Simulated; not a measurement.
**Run report: In₃GaAs₄, band-structure calculation (part 1 of 2)**

- system: In₃GaAs₄ (8 atoms in the cell)
- method: DFT, HSE06, plane waves, PAW, no spin polarisation (unnamed code)

The structure was built on a prototype by a generator; it need not be a known phase. The geometry comes from this level: r2SCAN. Figures and captions count atoms from 1; the log counts them from 0 in places.

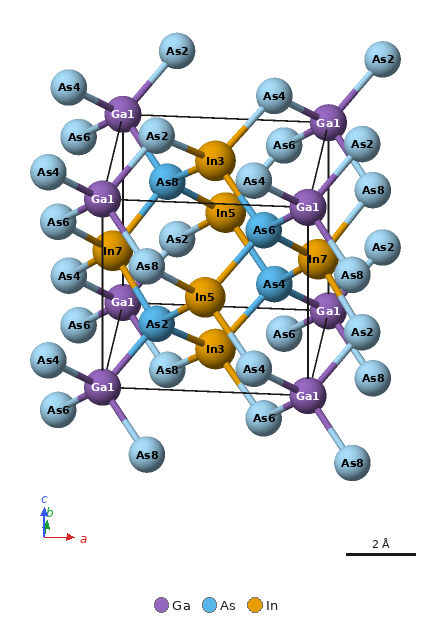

**Figure 1.** The structure as given in the input (ball-and-stick view of the cell of the calculation, seen at an oblique angle; neighbours outside the cell are drawn fainter; atoms are numbered from 1 in the order of the input). An atom can appear more than once, as a periodic image. Near neighbours in the periodic cell (some may lie outside the picture): Ga has 4 As at 2.49 Å; As has 1 Ga at 2.49 Å and 3 In at 2.64 Å; In has 4 As at 2.64 Å.

### Input
```yaml
crystal:
  lattice:
    - [5.998233251, 0.0, 0.0]
    - [0.0, 5.998233251, 0.0]
    - [0.0, 0.0, 5.998233251]
  atoms:
    - { symbol: Ga, position: [0.0, 0.0, 0.0] }
    - { symbol: As, position: [0.2396018501, 0.2396018501, 0.2396018501] }
    - { symbol: In, position: [0.5, 0.5, 0.0] }
    - { symbol: As, position: [0.7603981499, 0.7603981499, 0.2396018501] }
    - { symbol: In, position: [0.5, 0.0, 0.5] }
    - { symbol: As, position: [0.7603981499, 0.2396018501, 0.7603981499] }
    - { symbol: In, position: [0.0, 0.5, 0.5] }
    - { symbol: As, position: [0.2396018501, 0.7603981499, 0.7603981499] }
kpoints:
  mp_grid: { grid: [4, 4, 4] }
  band_path:
    path: [[0.0, 0.0, 0.0], [0.0, 0.5, 0.0], [0.5, 0.5, 0.0], [0.5, 0.5, 0.5]]
    npoints: 1
hamiltonian:
  xc: hse06
scf:
  occupations: { method: fermi_dirac, width: 0.02 }
  n_extra_bands: 6
output:
  forces: true
  stress: true
  eigenvalues: true
```

Launch command:
```bash
dft run input.yaml --threads 4 --pin off --max-ram 6451MiB --backend cpu --events-out ev --progress --plain --runs-dir out
```

### What the program printed
```
Warning: output.stress: scf.convergence.dr2_threshold = 1e-7 eV (the SCF's general default) is looser than the 8e-10 eV advised for a printed stress (1e-10 eV for each atom of the cell: 8). What an SCF threshold leaves in a stress goes as its square root, and in the free energy as the threshold itself, and one threshold admits the most on a small cell: of the crystals measured, under no hybrid functional and no lock of the moments, on runs that ended without the residual-converged pass, on stresses that held no estimate of that error, the worst erred by over 100 MPa in a component at 1e-7 eV an atom and by under 5 at 1e-10. Set scf.convergence.dr2_threshold to 8e-10 eV or tighter. The threshold is an SCF's pass mark: one that does not reach it within its budget of iterations ends unconverged, or closes short of it on a stop that the run arms, and scf.convergence.dr2_threshold's page says what that costs each kind of run
Warning: output.stress: scf.exx.energy_threshold = 1e-6 eV is looser than the 8e-8 eV advised for a stress under a hybrid functional (1e-8 eV for each atom of the cell: 8). Every SCF of the exchange loop can meet its threshold on dr2 while the loop round them stops early: no threshold on dr2 bounds what that leaves in the stress. Set scf.exx.energy_threshold to 8e-8 eV or tighter. The threshold is the loop's pass mark: a loop that does not reach it within its budget of cycles ends unconverged, and scf.exx.energy_threshold's page has the law
scf.n_extra_bands = 6 over 56 filled bands (N_el = 112.0): the run solves 62 bands
Engine: dft, aarch64-unknown-linux-gnu
Pseudopotentials: kind: paw
Pseudopotential: Ga, paw, valence charge 13, recommended cutoff 420 eV (normal), Ga.paw
Pseudopotential: As, paw, valence charge 15, recommended cutoff 420 eV (normal), As.paw
Pseudopotential: In, paw, valence charge 13, recommended cutoff 420 eV (normal), In.paw
Functional definition: HSE06
  parameter a = 0.25
  parameter omega = 0.11/bohr
  exchange = pbe_x - a*pbe_x_sr(omega) + a*exact_x_sr(omega)
  correlation = pbe_c
Crystal: 8 atoms, lattice volume = 215.809 Å³
Basis set: ecut = 420 eV, 4169 PW (Γ), exchange–correlation on 90×90×90 points (8 copies of the dense FFT grid, shifted against one another)
Bands: 62, of which v1, the nominal top of the filled ones, is band 56 counted from 1 (55 counted from 0)
Symmetry: 24 space group operations
Space group: P-43m (ITA 215), of the structure as read, at distance tolerance 6.0e-5 Å
k-points: 10 of 64 (time reversal used)
Non-local potential: Ga, projectors of the file, l = 0: 2, l = 1: 2, l = 2: 3, l = 3: 1
Non-local potential: As, projectors of the file, l = 0: 2, l = 1: 2, l = 2: 3, l = 3: 1
Non-local potential: In, projectors of the file, l = 0: 2, l = 1: 2, l = 2: 2, l = 3: 2
PAW form: soft (Blöchl's): semilocal exchange-correlation on the pseudo side does not see the compensation charge
PAW frozen core: Ga, regenerated for the run's functional, and the local potential with it (the file was generated under x = pbe(κ = 0.804, μ = 0.2195149727645171), c = pbe(β = 0.06672455060314922))
PAW frozen core: As, regenerated for the run's functional, and the local potential with it (the file was generated under x = pbe(κ = 0.804, μ = 0.2195149727645171), c = pbe(β = 0.06672455060314922))
PAW frozen core: In, regenerated for the run's functional, and the local potential with it (the file was generated under x = pbe(κ = 0.804, μ = 0.2195149727645171), c = pbe(β = 0.06672455060314922))
PAW one-centre angular grid: Ga, 590 points (default); XC on 64 Gauss nodes
PAW one-centre angular grid: As, 590 points (default); XC on 64 Gauss nodes
PAW one-centre angular grid: In, 590 points (default); XC on 64 Gauss nodes
Initial density: superposition of atomic densities (neutral atoms: chi_scale 0, normalization atom), corrected by the library's trained network
Initial wavefunctions: pseudopotential atomic-orbital guess
Functional: x = pbe(κ = 0.804, μ = 0.2195149727645171), c = pbe(β = 0.06672455060314922), warm-up for x = pbe(κ = 0.804, μ = 0.2195149727645171) + 0.25 (exact − pbe) at short range (hse, ω = 0.20786987370883472 Å⁻¹), c = pbe(β = 0.06672455060314922); HSE06 as pw.x's `hse` composes it (authors' and Libxc's form: `xc: wpbeh`)
SCF iter   1: F=—  HF=-40003.095776 eV  |F-HF|=—  |Δ(HF+E_count)|=         —  Δρ=2.29e-3  dr2=2.71e-2  ethr=1.77e-3  ⟨swp⟩=7.0  Hψ=2481  notcnv=0
preconditioner: auto → none  [insulator: Δε(μ)=0.525 eV  Ē_g=12.954 eV  σ=0.020 eV  W_gap=0.67  n_scr=56 (ndim 8)  ℏωp=21.4 eV  f_vac=0.105  D(μ)=1.04/eV (n_scr^D=0)]
SCF iter   2: F=—  HF=-40003.089777 eV  |F-HF|=—  |Δ(HF+E_count)|=   6.00e-3  Δρ=7.81e-4  dr2=3.31e-3  ethr=2.42e-5  ⟨swp⟩=6.2  Hψ=1783  notcnv=0  defer=6
SCF iter   3: F=—  HF=-40003.089357 eV  |F-HF|=—  |Δ(HF+E_count)|=   4.19e-4  Δρ=3.11e-4  dr2=4.18e-4  ethr=2.95e-6  ⟨swp⟩=4.3  Hψ=1996  notcnv=0  defer=3
SCF iter   4: F=—  HF=-40003.089456 eV  |F-HF|=—  |Δ(HF+E_count)|=   9.86e-5  Δρ=1.45e-4  dr2=9.49e-5  ethr=3.73e-7  ⟨swp⟩=4.4  Hψ=1436  notcnv=0  defer=3
iter 5 solved again at ethr=3.34e-9 eV; its pass at ethr=8.47e-8 eV (dr2=3.74e-6 eV) is discarded
SCF iter   5: F=—  HF=-40003.089482 eV  |F-HF|=—  |Δ(HF+E_count)|=   2.61e-5  Δρ=4.75e-5  dr2=3.64e-6  ethr=3.34e-9  ⟨swp⟩=4.3  Hψ=3123  notcnv=0  defer=1
SCF iter   6: F=—  HF=-40003.089490 eV  |F-HF|=—  |Δ(HF+E_count)|=   7.48e-6  Δρ=1.62e-5  dr2=3.85e-7  ethr=3.25e-9  ⟨swp⟩=4.1  Hψ=1559  notcnv=0  defer=1
SCF iter   7: F=—  HF=-40003.089490 eV  |F-HF|=—  |Δ(HF+E_count)|=   6.30e-7  Δρ=5.09e-6  dr2=3.94e-8  ethr=3.43e-10  ⟨swp⟩=4.1  Hψ=1469  notcnv=0
SCF iter   8: F=—  HF=-40003.089490 eV  |F-HF|=—  |Δ(HF+E_count)|=   1.06e-7  Δρ=9.89e-7  dr2=1.98e-9  ethr=3.52e-11  ⟨swp⟩=4.3  Hψ=1796  notcnv=0
SCF iter   9: F=-40003.089490 eV  HF=-40003.089490 eV  |F-HF|=4.15e-10  |Δ(HF+E_count)|=   1.73e-9  Δρ=4.06e-7  dr2=2.98e-10  ethr=1.77e-12  ⟨swp⟩=4.1  Hψ=1893  notcnv=0
SCF 1 converged in 9 iterations: F = -40003.089490 eV  dr2 = 2.98e-10
  greatest PAW one-centre occupation: 0.999 electrons in one spin orbital (limit 2), on the As atom at site 3 (counted from 0), in its partial waves of l = 2
Initial density: handed on by an earlier stage of this run
Initial wavefunctions: those handed on with the density
Functional: x = pbe(κ = 0.804, μ = 0.2195149727645171) + 0.25 (exact − pbe) at short range (hse, ω = 0.20786987370883472 Å⁻¹), c = pbe(β = 0.06672455060314922); HSE06 as pw.x's `hse` composes it (authors' and Libxc's form: `xc: wpbeh`)
Exchange kernel: α = 0.2500, screened, ω = 0.2079 Å⁻¹, Wigner–Seitz truncation, v(0) = 1046.7753 eV·Å³, q-mesh 4×4×4, nearest image of the exchange supercell L = 23.99 Å, pair-density grid 27×27×27, without the augmentation charges, whose exchange is taken in its separable form by FFT convolution over the k-point mesh (sized by the pseudopotential files, 45×45×45 at the most), smooth part of the exact exchange by density-matrix convolution
Frozen-core exchange: fock
iter 1 solved again at ethr=3.47e-5 eV; its pass at ethr=1.00e-1 eV (dr2=3.89e-2 eV) is discarded
SCF iter   1: F=—  HF=-40020.481605 eV  |F-HF|=—  |Δ(HF+E_count)|=         —  Δρ=8.14e-3  dr2=6.48e-2  ethr=3.47e-5  ⟨swp⟩=5.2  Hψ=3729  notcnv=0
preconditioner: auto → none  [insulator: Δε(μ)=0.394 eV  Ē_g=14.987 eV  σ=0.020 eV  W_gap=1.00  n_scr=56 (ndim 8)  ℏωp=21.4 eV  f_vac=0.096  D(μ)=0.00/eV (n_scr^D=0)]
SCF iter   2: F=—  HF=-40020.437526 eV  |F-HF|=—  |Δ(HF+E_count)|=   4.41e-2  Δρ=2.51e-3  dr2=9.96e-3  ethr=3.47e-5  ⟨swp⟩=4.0  Hψ=1912  notcnv=0
SCF iter   3: F=—  HF=-40020.474668 eV  |F-HF|=—  |Δ(HF+E_count)|=   3.71e-2  Δρ=2.16e-3  dr2=4.24e-3  ethr=5.24e-6  ⟨swp⟩=4.4  Hψ=2071  notcnv=0
SCF iter   4: F=—  HF=-40020.474019 eV  |F-HF|=—  |Δ(HF+E_count)|=   6.50e-4  Δρ=7.07e-4  dr2=6.38e-4  ethr=3.58e-6  ⟨swp⟩=3.0  Hψ=1240  notcnv=0
SCF iter   5: F=—  HF=-40020.474033 eV  |F-HF|=—  |Δ(HF+E_count)|=   1.46e-5  Δρ=5.30e-5  dr2=1.15e-4  ethr=3.69e-7  ⟨swp⟩=3.9  Hψ=1308  notcnv=0
SCF iter   6: F=—  HF=-40020.474837 eV  |F-HF|=—  |Δ(HF+E_count)|=   8.04e-4  Δρ=1.47e-4  dr2=3.44e-5  ethr=1.22e-8  ⟨swp⟩=5.1  Hψ=2382  notcnv=0
SCF iter   7: F=-40020.474825 eV  HF=-40020.474825 eV  |F-HF|=5.53e-7  |Δ(HF+E_count)|=   1.19e-5  Δρ=1.78e-5  dr2=3.30e-6  ethr=1.22e-8  ⟨swp⟩=4.0  Hψ=1523  notcnv=0
SCF 2 stopped early in 7 iterations: F = -40020.474825 eV  dr2 = 3.30e-6
  Residual-converged pass: ⟨swp⟩=4.0  Hψ=1781  notcnv=0  max |occ|·‖R‖ = 6.6e-6 eV (tolerance 6.7e-6 eV)  dr2=3.36e-6  dr2_onsite=1.70e-7  max |Δocc| = 1.9e-11
  greatest PAW one-centre occupation: 0.999 electrons in one spin orbital (limit 2), on the As atom at site 7 (counted from 0), in its partial waves of l = 2
hybrid outer 1: dexx = +4.416e-2 eV, tail = 2.40e-4 eV
Exchange kernel: α = 0.2500, screened, ω = 0.2079 Å⁻¹, Wigner–Seitz truncation, v(0) = 1046.7753 eV·Å³, q-mesh 4×4×4, nearest image of the exchange supercell L = 23.99 Å, pair-density grid 27×27×27, without the augmentation charges, whose exchange is taken in its separable form by FFT convolution over the k-point mesh (sized by the pseudopotential files, 45×45×45 at the most), smooth part of the exact exchange by density-matrix convolution
Frozen-core exchange: fock
SCF iter   1: F=—  HF=-40020.475403 eV  |F-HF|=—  |Δ(HF+E_count)|=         —  Δρ=5.15e-5  dr2=4.23e-6  ethr=1.07e-6  ⟨swp⟩=5.5  Hψ=1330  notcnv=0
preconditioner: auto → none  [insulator: Δε(μ)=0.506 eV  Ē_g=14.943 eV  σ=0.020 eV  W_gap=1.00  n_scr=56 (ndim 8)  ℏωp=21.4 eV  f_vac=0.097  D(μ)=0.00/eV (n_scr^D=0)]
SCF iter   2: F=—  HF=-40020.475409 eV  |F-HF|=—  |Δ(HF+E_count)|=   6.06e-6  Δρ=3.05e-5  dr2=1.75e-6  ethr=3.31e-9  ⟨swp⟩=4.9  Hψ=2307  notcnv=0
SCF iter   3: F=—  HF=-40020.475408 eV  |F-HF|=—  |Δ(HF+E_count)|=   3.27e-7  Δρ=1.14e-5  dr2=7.34e-7  ethr=1.09e-9  ⟨swp⟩=3.0  Hψ=1250  notcnv=0
SCF iter   4: F=—  HF=-40020.475412 eV  |F-HF|=—  |Δ(HF+E_count)|=   3.50e-6  Δρ=8.71e-6  dr2=1.90e-7  ethr=1.64e-10  ⟨swp⟩=5.1  Hψ=2429  notcnv=0
SCF iter   5: F=—  HF=-40020.475412 eV  |F-HF|=—  |Δ(HF+E_count)|=   5.16e-8  Δρ=2.15e-6  dr2=2.65e-8  ethr=1.47e-10  ⟨swp⟩=3.3  Hψ=1326  notcnv=0
SCF iter   6: F=—  HF=-40020.475412 eV  |F-HF|=—  |Δ(HF+E_count)|=   9.71e-8  Δρ=1.45e-6  dr2=6.79e-9  ethr=1.15e-11  ⟨swp⟩=6.1  Hψ=1834  notcnv=0  defer=3
SCF iter   7: F=—  HF=-40020.475412 eV  |F-HF|=—  |Δ(HF+E_count)|=   2.55e-9  Δρ=6.75e-7  dr2=1.23e-9  ethr=5.27e-12  ⟨swp⟩=3.1  Hψ=1345  notcnv=0
SCF iter   8: F=-40020.475412 eV  HF=-40020.475412 eV  |F-HF|=2.91e-10  |Δ(HF+E_count)|=   4.77e-9  Δρ=3.18e-7  dr2=4.32e-10  ethr=1.24e-12 (applied; sched 1.00e-12)  ⟨swp⟩=5.1  Hψ=1771  notcnv=0
SCF 3 converged in 8 iterations: F = -40020.475412 eV  dr2 = 4.32e-10
  Residual-converged pass: ⟨swp⟩=3.1  Hψ=1473  notcnv=0  max |occ|·‖R‖ = 2.2e-7 eV (tolerance 2.7e-7 eV)  dr2=4.33e-10  dr2_onsite=1.89e-11  max |Δocc| = 1.8e-13
hybrid outer 2: dexx = +4.553e-6 eV, tail = 1.05e-7 eV, Δε = 2.43e-3 eV (about 8.21e-5 eV left of the loop's levels), ΔF = 3.72e-4 eV/Å (tail 1.72e-4)
Exchange kernel: α = 0.2500, screened, ω = 0.2079 Å⁻¹, Wigner–Seitz truncation, v(0) = 1046.7753 eV·Å³, q-mesh 4×4×4, nearest image of the exchange supercell L = 23.99 Å, pair-density grid 27×27×27, without the augmentation charges, whose exchange is taken in its separable form by FFT convolution over the k-point mesh (sized by the pseudopotential files, 45×45×45 at the most), smooth part of the exact exchange by density-matrix convolution
Frozen-core exchange: fock
SCF iter   1: F=—  HF=-40020.475412 eV  |F-HF|=—  |Δ(HF+E_count)|=         —  Δρ=1.51e-6  dr2=3.21e-9  ethr=4.67e-10  ⟨swp⟩=9.7  Hψ=1468  notcnv=0
preconditioner: auto → none  [insulator: Δε(μ)=0.507 eV  Ē_g=14.943 eV  σ=0.020 eV  W_gap=1.00  n_scr=56 (ndim 8)  ℏωp=21.4 eV  f_vac=0.097  D(μ)=0.00/eV (n_scr^D=0)]
SCF iter   2: F=—  HF=-40020.475412 eV  |F-HF|=—  |Δ(HF+E_count)|=  6.55e-10  Δρ=5.25e-7  dr2=6.52e-10  ethr=2.62e-12  ⟨swp⟩=4.4  Hψ=2126  notcnv=0
SCF iter   3: F=—  HF=-40020.475412 eV  |F-HF|=—  |Δ(HF+E_count)|=  1.02e-10  Δρ=2.01e-7  dr2=2.91e-10  ethr=1.00e-12  ⟨swp⟩=3.0  Hψ=1232  notcnv=0
SCF iter   4: F=-40020.475412 eV  HF=-40020.475412 eV  |F-HF|=1.46e-10  |Δ(HF+E_count)|=   1.87e-9  Δρ=2.69e-7  dr2=1.85e-10  ethr=1.03e-12 (applied; sched 1.00e-12)  ⟨swp⟩=4.2  Hψ=1468  notcnv=0
SCF 4 converged in 4 iterations: F = -40020.475412 eV  dr2 = 1.85e-10
  Residual-converged pass: ⟨swp⟩=2.9  Hψ=1631  notcnv=0  max |occ|·‖R‖ = 2.7e-7 eV (tolerance 2.7e-7 eV)  dr2=1.88e-10  dr2_onsite=3.00e-11  max |Δocc| = 3.8e-14
```

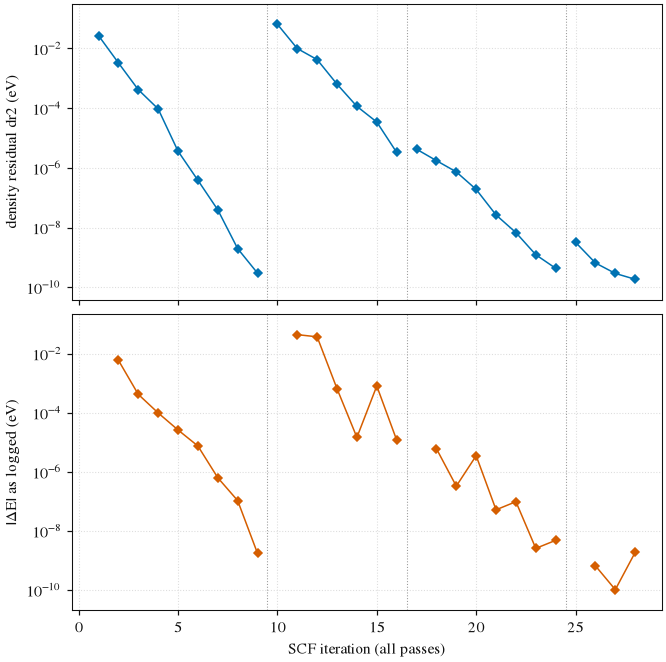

**Figure 2.** Convergence of the self-consistent field: density residual dr2 and size of the energy change against the SCF iteration. The run starts with a semilocal functional; after that each stretch between dotted lines is one SCF of the hybrid functional between two exact rebuilds of the exchange operator by the outer loop. Early passes are stopped at a loose threshold. The passes take 9, 7, 8 and 4 iterations.

The HSE06 single point behind this (8 atoms in its input) took 2.9 min of wall time on 4 threads of Arm Neoverse V2, with a peak memory of 4.9 GiB. The host was shared with other jobs. The unnamed code was a development build.
